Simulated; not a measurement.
# In5As5H2: geometry relaxation (part 3 of 3)

The same run, continued: In5As5H2 (12 atoms in the cell); DFT PBE, scalar-relativistic, plane waves, PAW; cutoff 420 eV, 1×1×13 k-mesh, Gaussian smearing of 0.05 eV, collinear spins. The run did not end well. It belongs to a series of runs on one base structure; here: zigzag ribbon, 5 formula units a period, edges capped with H, edge spins opposed.

Geometry of the input (Å; fractional positions):
```
28.5000  0.0000  0.0000
0.0000  10.0000  0.0000
0.0000  0.0000  4.3598
In 0.2534  0.4669  0.5000
In 0.3859  0.4669  0.0000
In 0.5183  0.4669  0.5000
In 0.6508  0.4669  1.0000
In 0.7833  0.4669  0.5000
As 0.2092  0.5331  0.0000
As 0.3417  0.5331  0.5000
As 0.4742  0.5331  0.0000
As 0.6067  0.5331  0.5000
As 0.7391  0.5331  1.0000
H  0.8424  0.5112  0.5000
H  0.1576  0.4944  0.0000
```

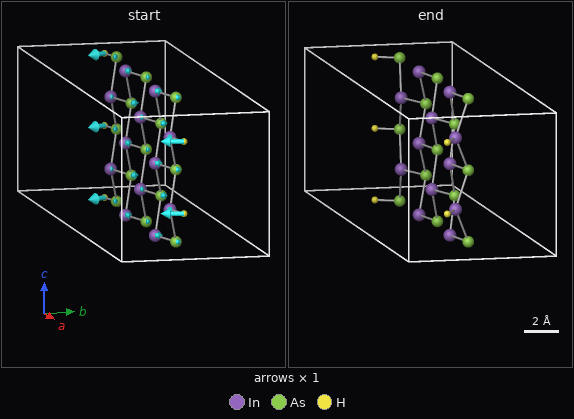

Before (left) and after (right) the relaxation, at one scale (ball-and-stick view of the 2 repeat of the cell, with the vacuum cut short, seen slightly off an axis). The teal arrows give the displacements (without the part carried along by the change of the cell), at true length. The run was cut off at its time limit before the relaxation converged, so the last structure is only a point on the way. After 8 geometry steps the energy has fallen by 37.5 meV per atom. Largest force component: 0.62 eV/Å at the start, 0.29 eV/Å at the end. The largest move relative to the cell is that of H11, 1.41 Å. By element the largest moves are H 1.41 Å, As 0.47 Å, In 0.46 Å. Along the periodic axis the drawn cell goes c 8.720 → 8.647 Å (−0.8 %). Among the contacts that change: In1–As6 2.603 → 2.644 Å, In5–H11 1.740 → 1.757 Å, In2–As8 2.603 → 2.593 Å, In1–As7 2.603 → 2.611 Å. Among the angles that change: In1–As6–H12 113.8° → 99.5°, As10–In5–H11 113.8° → 121.9°, In4–As10–In5 113.8° → 107.5°. (Atoms are counted from 1 in the order of the input.)

```
Step cancelled. What follows is not a result of the run: it is the report of the last solve that finished, which converged after 11 SCF iterations.
Magnetization: 0.0000 μB (71.0000 up, 71.0000 down)
Absolute magnetization: 0.0001 μB (∫|ρ↑−ρ↓|, with the PAW one-centre terms)
Spin contamination: 0.0000 ħ² per cell (⟨S²⟩ above its minimum at these occupations)
Per-site moments (μB) at R_I (Å): [(-1.0195454963118483e-6, 1.0771051335626725), (3.5025517244664087e-7, 1.0697985301078492), (6.2207578858541e-8, 1.0696615035558366), (-3.0638361439137004e-7, 1.0722489981220078), (1.1884542129338735e-7, 0.7246955281139561), (8.107388427531802e-7, 0.6274894289607799), (-3.6403779675704184e-6, 1.075561220815341), (-3.0740744071046837e-7, 1.0696615035558366), (-5.748497301364465e-7, 1.0722489981220078), (7.590685904936627e-6, 1.0671520206609038), (-5.359565214210156e-6, 0.7246955281139561), (-3.176338508262723e-6, 0.6274894289607799)]
Free energy (F): -52299.472527 eV
Harris-Foulkes:  -52299.472527 eV  (|F-HF|=1.60e-10)
Internal energy: -52299.472527 eV  (E = F + TS)
E sigma→0 (E₀):  -52299.472527 eV
Fermi energy:    -1.647344 eV
--- Per-component energies (eV) ---
  E_band       = -2900.649273
  E_kinetic    = 1744.825608
  E_local      = -58970.155742  (includes V_loc(G=0)·N_el)
  E_nonlocal   = -1516.653565
  E_hartree    = 28548.971064
  E_xc         = -1483.656149
  E_vxc        = -905.611526  (∫ρ·V_xc dr)
  E_paw        = -29947.095577  (= ΣΔE_a)
  E_vpaw       = -350.993751  (= ΣTr[D̂ρ^β])
  E_aug_tail   = -0.002041  (compensation charges beyond the density's cutoff)
  E_ewald      = 9324.293874
  E_smearing   = -0.000000  (= −TS)
  E_closure    = -0.000000  (closes the sum)
  Σ components = -52299.472527   (vs F -52299.472527, Δ=0.00e0)
--- Forces (eV/Å), atoms counted from 1 ---
  atom   1  In    -0.00363649    -0.09752634     0.00000000
  atom   2  In    -0.05638329     0.02657362     0.00000000
  atom   3  In     0.02318449     0.03619160    -0.00000000
  atom   4  In     0.03706665     0.03333135    -0.00000000
  atom   5  In     0.22645868    -0.29493545    -0.00000000
  atom   6  As     0.09423613     0.24031644    -0.00000000
  atom   7  As    -0.05672010     0.00667278     0.00000000
  atom   8  As     0.03367749     0.01515765    -0.00000000
  atom   9  As    -0.01154528     0.00748772     0.00000000
  atom  10  As    -0.18164350     0.17234312     0.00000000
  atom  11  H     -0.11026082     0.05435105     0.00000000
  atom  12  H      0.00556371    -0.19997704    -0.00000000
  max |Σ_I F_I| component: 1.35e-5 eV/Å
--- Stress (GPa, compression-positive) ---
       -0.110781      -0.011868       0.000000
       -0.011868       0.058023       0.000000
        0.000000       0.000000      -0.017932
  P = ⅓ Tr σ = -0.0236 GPa (-0.236 kbar)
--- Band table (eV; the first three rows and the last of 14) ---
  k-point 0 ↑: bands = ["-36.6859", "-36.6854", "-36.6720", "-36.6715", "-36.6702", "-36.6540", "-36.6533", "-36.6530", "-36.6476", "-36.6434", "-36.6379", "-36.6351", "-36.6338", "-36.6285", "-36.6266", "-36.6265", "-36.6236", "-36.6196", "-36.6104", "-36.6019", "-36.6002", "-36.5957", "-36.5612", "-36.5558", "-36.5443", "-16.3372", "-16.3239", "-16.3135", "-16.3083", "-16.2672", "-16.2230", "-16.2185", "-16.2094", "-16.2076", "-16.1951", "-16.1947", "-16.1924", "-16.1686", "-16.1569", "-16.1530", "-16.1392", "-16.1333", "-16.1301", "-16.1249", "-16.1148", "-16.1106", "-16.1007", "-16.0975", "-16.0732", "-16.0512", "-12.6288", "-12.4946", "-12.2592", "-11.9744", "-11.6955", "-7.1560", "-6.8441", "-6.3188", "-5.5536", "-4.8526", "-4.5850", "-3.3352", "-3.3262", "-3.2949", "-3.1009", "-2.9676", "-2.8155", "-2.8117", "-2.5786", "-2.4928", "-2.2780", "-1.0167", "-0.4515", "-0.2532", "-0.1761", "-0.0075", "0.6491", "0.7549", "0.7783", "1.0285", "1.2161", "1.7879", "2.2648", "2.5036", "2.6427", "2.7243", "2.8780"]
  k-point 1 ↑: bands = ["-36.6859", "-36.6854", "-36.6720", "-36.6715", "-36.6702", "-36.6540", "-36.6533", "-36.6530", "-36.6476", "-36.6434", "-36.6379", "-36.6351", "-36.6338", "-36.6285", "-36.6266", "-36.6264", "-36.6236", "-36.6196", "-36.6104", "-36.6019", "-36.6002", "-36.5957", "-36.5612", "-36.5558", "-36.5443", "-16.3348", "-16.3230", "-16.3126", "-16.3077", "-16.2650", "-16.2232", "-16.2196", "-16.2117", "-16.2066", "-16.1963", "-16.1957", "-16.1917", "-16.1709", "-16.1586", "-16.1510", "-16.1384", "-16.1330", "-16.1299", "-16.1255", "-16.1147", "-16.1098", "-16.1010", "-16.0980", "-16.0731", "-16.0527", "-12.6003", "-12.4629", "-12.2292", "-11.9477", "-11.6734", "-7.1502", "-6.8485", "-6.3382", "-5.5955", "-4.8960", "-4.6175", "-3.5828", "-3.3892", "-3.3229", "-3.2906", "-3.0180", "-2.9300", "-2.8316", "-2.6796", "-2.5620", "-2.5060", "-0.7074", "-0.3638", "-0.1044", "-0.0159", "0.2254", "0.7793", "0.8271", "0.9123", "1.1914", "1.3003", "1.8324", "2.2438", "2.4662", "2.6337", "2.7107", "2.9008"]
  k-point 2 ↑: bands = ["-36.6860", "-36.6854", "-36.6720", "-36.6716", "-36.6702", "-36.6541", "-36.6534", "-36.6529", "-36.6475", "-36.6434", "-36.6379", "-36.6350", "-36.6338", "-36.6285", "-36.6266", "-36.6264", "-36.6236", "-36.6196", "-36.6104", "-36.6018", "-36.6002", "-36.5957", "-36.5612", "-36.5558", "-36.5443", "-16.3281", "-16.3212", "-16.3104", "-16.3067", "-16.2591", "-16.2242", "-16.2229", "-16.2152", "-16.2061", "-16.1991", "-16.1972", "-16.1910", "-16.1750", "-16.1631", "-16.1475", "-16.1368", "-16.1327", "-16.1305", "-16.1261", "-16.1132", "-16.1071", "-16.1016", "-16.1011", "-16.0706", "-16.0565", "-12.5188", "-12.3698", "-12.1424", "-11.8721", "-11.6126", "-7.1420", "-6.8724", "-6.4105", "-5.7451", "-5.0781", "-4.7419", "-4.0557", "-3.8208", "-3.5120", "-3.3267", "-3.2716", "-3.0845", "-3.0150", "-2.7230", "-2.6845", "-2.5620", "-0.2855", "-0.2589", "0.0275", "0.1907", "0.5966", "0.8709", "0.9486", "1.3971", "1.6162", "1.6843", "2.0210", "2.2535", "2.3468", "2.5800", "2.7371", "2.9556"]
  k-point 6 ↓: bands = ["-36.6862", "-36.6852", "-36.6718", "-36.6717", "-36.6700", "-36.6542", "-36.6535", "-36.6527", "-36.6475", "-36.6435", "-36.6378", "-36.6350", "-36.6339", "-36.6286", "-36.6265", "-36.6263", "-36.6236", "-36.6195", "-36.6105", "-36.6016", "-36.6001", "-36.5958", "-36.5614", "-36.5558", "-36.5442", "-16.3305", "-16.3173", "-16.3113", "-16.2838", "-16.2614", "-16.2276", "-16.2232", "-16.2188", "-16.2108", "-16.2088", "-16.2004", "-16.1980", "-16.1792", "-16.1777", "-16.1415", "-16.1401", "-16.1382", "-16.1373", "-16.1272", "-16.1213", "-16.0940", "-16.0895", "-16.0804", "-16.0675", "-16.0455", "-12.0585", "-11.6290", "-11.5606", "-11.5090", "-11.4783", "-7.4395", "-7.1409", "-7.1168", "-6.9603", "-6.8406", "-5.4548", "-4.5593", "-4.2320", "-3.9886", "-3.7268", "-3.6313", "-2.8405", "-2.8216", "-2.7419", "-2.6454", "-2.4976", "-0.4222", "-0.3802", "-0.1643", "-0.0569", "0.0447", "0.6692", "0.7484", "1.2333", "1.5037", "2.1003", "2.4814", "2.8226", "3.0799", "3.2571", "3.4167", "3.5227"]
End of that report.
Error: SIGTERM received: cancelled by the caller after 2 completed SCF iterations
```

### Trajectory as extended XYZ (Å, eV, eV/Å), 9 frames, from step=1 to step=9
```
12
Lattice="28.5000 0.0000 0.0000 0.0000 10.0000 0.0000 0.0000 0.0000 4.3598" Properties=species:S:1:pos:R:3:forces:R:3 step=1 energy=-52299.02299 pressure_GPa=-0.04
In    7.2216    4.6690    2.1799   -0.2894  -0.2293   0.0000
In   10.9972    4.6690    0.0000   -0.0253  -0.0328   0.0000
In   14.7729    4.6690    2.1799   -0.0026  -0.0042   0.0000
In   18.5485    4.6690    4.3598    0.0028   0.0417   0.0000
In   22.3242    4.6690    2.1799   -0.1640   0.4645   0.0000
As    5.9630    5.3310    0.0000    0.3418   0.6152   0.0000
As    9.7387    5.3310    2.1799   -0.0425   0.0786   0.0000
As   13.5143    5.3310    0.0000   -0.0073   0.0103   0.0000
As   17.2900    5.3310    2.1799   -0.0078  -0.0157   0.0000
As   21.0657    5.3310    4.3598   -0.0173  -0.2253   0.0000
H    24.0070    5.1116    2.1799    0.1797  -0.2667   0.0000
H     4.4930    4.9444    0.0000    0.0318  -0.4364   0.0000
12
Lattice="28.5000 0.0000 0.0000 0.0000 10.0000 0.0000 0.0000 0.0000 4.3578" Properties=species:S:1:pos:R:3:forces:R:3 step=2 energy=-52299.20190 pressure_GPa=-0.07
In    7.1547    4.6023    2.1789    0.2719   0.0638   0.0000
In   10.9482    4.6703    0.0000    0.0163   0.0790   0.0000
In   14.7443    4.6680    2.1789   -0.0418  -0.0018   0.0000
In   18.5156    4.6749    4.3578   -0.0037  -0.0084   0.0000
In   22.3293    4.8260    2.1789    0.2922   0.0626   0.0000
As    6.0581    5.4993    0.0000   -0.5993  -0.0424   0.0000
As    9.6704    5.3430    2.1789    0.0042  -0.1201   0.0000
As   13.4770    5.3288    0.0000   -0.0309  -0.0266   0.0000
As   17.2608    5.3290    2.1789   -0.0019   0.0265   0.0000
As   21.0280    5.3006    4.3578    0.0124   0.0671   0.0000
H    24.0967    4.9806    2.1789   -0.3020  -0.1377   0.0000
H     4.6529    4.8332    0.0000    0.3826   0.0380   0.0000
12
Lattice="28.5000 0.0000 0.0000 0.0000 10.0000 0.0000 0.0000 0.0000 4.3513" Properties=species:S:1:pos:R:3:forces:R:3 step=3 energy=-52299.25792 pressure_GPa=-0.01
In    7.1942    4.6481    2.1757   -0.0142   0.1283   0.0000
In   10.9657    4.6895    0.0000   -0.0226   0.0019   0.0000
In   14.7311    4.6846    2.1757    0.0402  -0.0104   0.0000
In   18.5051    4.7045    4.3513    0.0211   0.0139   0.0000
In   22.3186    4.8360    2.1757    0.0587  -0.0592   0.0000
As    6.0208    5.5287    0.0000   -0.1437  -0.0360   0.0000
As    9.7002    5.3382    2.1757    0.0157  -0.0232   0.0000
As   13.4733    5.3439    0.0000    0.0413   0.0178   0.0000
As   17.2465    5.3614    2.1757   -0.0155   0.0136   0.0000
As   21.0197    5.3330    4.3513   -0.0021   0.0972   0.0000
H    24.0682    4.8281    2.1757   -0.0817  -0.0630   0.0000
H     4.6927    4.7600    0.0000    0.1029  -0.0810   0.0000
12
Lattice="28.5000 0.0000 0.0000 0.0000 10.0000 0.0000 0.0000 0.0000 4.3279" Properties=species:S:1:pos:R:3:forces:R:3 step=4 energy=-52299.31826 pressure_GPa=0.03
In    7.1874    4.7302    2.1640    0.0113   0.0365   0.0000
In   10.9720    4.7299    0.0000   -0.0535   0.0104   0.0000
In   14.7520    4.7058    2.1640    0.0139   0.0190   0.0000
In   18.5297    4.7684    4.3279    0.0298   0.0506   0.0000
In   22.3050    4.7840    2.1640    0.0144  -0.0081   0.0000
As    5.9404    5.5190    0.0000   -0.1563  -0.0283   0.0000
As    9.6935    5.3816    2.1640    0.0794   0.0166   0.0000
As   13.4821    5.3748    0.0000    0.0502  -0.0020   0.0000
As   17.2549    5.4262    2.1640   -0.0151  -0.0138   0.0000
As   21.0405    5.4339    4.3279    0.0055   0.0357   0.0000
H    24.0447    4.6295    2.1640   -0.0443  -0.0722   0.0000
H     4.7342    4.5727    0.0000    0.0648  -0.0444   0.0000
12
Lattice="28.5000 0.0000 0.0000 0.0000 10.0000 0.0000 0.0000 0.0000 4.3258" Properties=species:S:1:pos:R:3:forces:R:3 step=5 energy=-52299.35734 pressure_GPa=-0.03
In    7.1974    4.8025    2.1629   -0.0810   0.0035   0.0000
In   10.9706    4.7765    0.0000    0.0114  -0.0086   0.0000
In   14.7633    4.7337    2.1629    0.0220   0.0007   0.0000
In   18.5551    4.8525    4.3258    0.0154   0.0286   0.0000
In   22.2902    4.7517    2.1629    0.1005  -0.0073   0.0000
As    5.8595    5.4881    0.0000   -0.2705  -0.2475   0.0000
As    9.7080    5.4409    2.1629    0.0099   0.0642   0.0000
As   13.4918    5.3920    0.0000    0.0143   0.0086   0.0000
As   17.2601    5.4695    2.1629   -0.0056   0.0110   0.0000
As   21.0672    5.5193    4.3258    0.0546   0.0012   0.0000
H    24.0208    4.4320    2.1629   -0.1790  -0.0367   0.0000
H     4.7523    4.3974    0.0000    0.3079   0.1825   0.0000
12
Lattice="28.5000 0.0000 0.0000 0.0000 10.0000 0.0000 0.0000 0.0000 4.3263" Properties=species:S:1:pos:R:3:forces:R:3 step=6 energy=-52299.38687 pressure_GPa=-0.03
In    7.1709    4.8414    2.1631    0.0977  -0.0091   0.0000
In   10.9469    4.8438    0.0000    0.0970   0.0307   0.0000
In   14.7889    4.7678    2.1631   -0.0480  -0.0019   0.0000
In   18.5980    4.9557    4.3263   -0.0208   0.0075   0.0000
In   22.2741    4.6783    2.1631   -0.2872   0.2700   0.0000
As    5.7801    5.4034    0.0000    0.2156   0.3377   0.0000
As    9.6849    5.5425    2.1631   -0.0547   0.0258   0.0000
As   13.5016    5.4114    0.0000   -0.0686  -0.0113   0.0000
As   17.2771    5.5218    2.1631    0.0266   0.0379   0.0000
As   21.1164    5.6120    4.3263    0.1378  -0.1631   0.0000
H    23.9521    4.2561    2.1631    0.1283  -0.1487   0.0000
H     4.8451    4.2219    0.0000   -0.2237  -0.3756   0.0000
12
Lattice="28.5000 0.0000 0.0000 0.0000 10.0000 0.0000 0.0000 0.0000 4.3257" Properties=species:S:1:pos:R:3:forces:R:3 step=7 energy=-52299.42801 pressure_GPa=-0.04
In    7.1925    4.8566    2.1628    0.0884  -0.0063   0.0000
In   10.9506    4.9183    0.0000    0.0676   0.0316   0.0000
In   14.7915    4.8112    2.1628   -0.0397   0.0156   0.0000
In   18.5914    5.0188    4.3257    0.0117  -0.0016   0.0000
In   22.2491    4.6770    2.1628   -0.1710   0.0917   0.0000
As    5.7620    5.3340    0.0000    0.0947   0.1861   0.0000
As    9.6867    5.6253    2.1628   -0.0441   0.0164   0.0000
As   13.5071    5.4586    0.0000   -0.0524  -0.0094   0.0000
As   17.2728    5.5925    2.1628    0.0176   0.0371   0.0000
As   21.1228    5.6296    4.3257    0.0907  -0.0627   0.0000
H    23.8786    4.0700    2.1628    0.0334  -0.0707   0.0000
H     4.9311    4.0638    0.0000   -0.0971  -0.2277   0.0000
12
Lattice="28.5000 0.0000 0.0000 0.0000 10.0000 0.0000 0.0000 0.0000 4.3201" Properties=species:S:1:pos:R:3:forces:R:3 step=8 energy=-52299.45217 pressure_GPa=-0.08
In    7.2204    4.8617    2.1600    0.0064   0.0558   0.0000
In   10.9540    4.9838    0.0000    0.0390   0.0325   0.0000
In   14.7978    4.8655    2.1600   -0.0188   0.0199   0.0000
In   18.6004    5.0669    4.3201   -0.0044   0.0325   0.0000
In   22.1916    4.6475    2.1600    0.1260  -0.0459   0.0000
As    5.7485    5.2871    0.0000   -0.0939  -0.3314   0.0000
As    9.6892    5.7010    2.1600   -0.0241  -0.0014   0.0000
As   13.5074    5.5022    0.0000   -0.0121   0.0032   0.0000
As   17.2803    5.6542    2.1600    0.0051   0.0147   0.0000
As   21.1351    5.6732    4.3201    0.0212  -0.0467   0.0000
H    23.7869    3.8982    2.1600   -0.1851   0.0321   0.0000
H     5.0247    3.9148    0.0000    0.1408   0.2347   0.0000
12
Lattice="28.5000 0.0000 0.0000 0.0000 10.0000 0.0000 0.0000 0.0000 4.3237" Properties=species:S:1:pos:R:3:forces:R:3 step=9 energy=-52299.47253 pressure_GPa=-0.01
In    7.2723    4.8680    2.1618   -0.0036  -0.0975   0.0000
In   10.9765    5.0742    0.0000   -0.0564   0.0266   0.0000
In   14.7971    4.9367    2.1618    0.0232   0.0362   0.0000
In   18.5842    5.1292    4.3237    0.0371   0.0333   0.0000
In   22.1353    4.6208    2.1618    0.2265  -0.2949   0.0000
As    5.7747    5.1387    0.0000    0.0942   0.2403   0.0000
As    9.7118    5.7992    2.1618   -0.0567   0.0067   0.0000
As   13.5194    5.5835    0.0000    0.0337   0.0152   0.0000
As   17.2772    5.7416    2.1618   -0.0115   0.0075   0.0000
As   21.1417    5.6367    4.3237   -0.1816   0.1723   0.0000
H    23.6587    3.7456    2.1618   -0.1103   0.0544   0.0000
H     5.0872    3.7818    0.0000    0.0056  -0.2000   0.0000
```

### Outcome

```csv
quantity,value
outcome,stopped at the time limit
wall time,26 min (CPU time 1.7 h)
peak memory,3.1 GiB
```

### What went wrong

The run was cut off by its time limit, so the output is incomplete. Warnings of the run: starting moments were lost or changed.
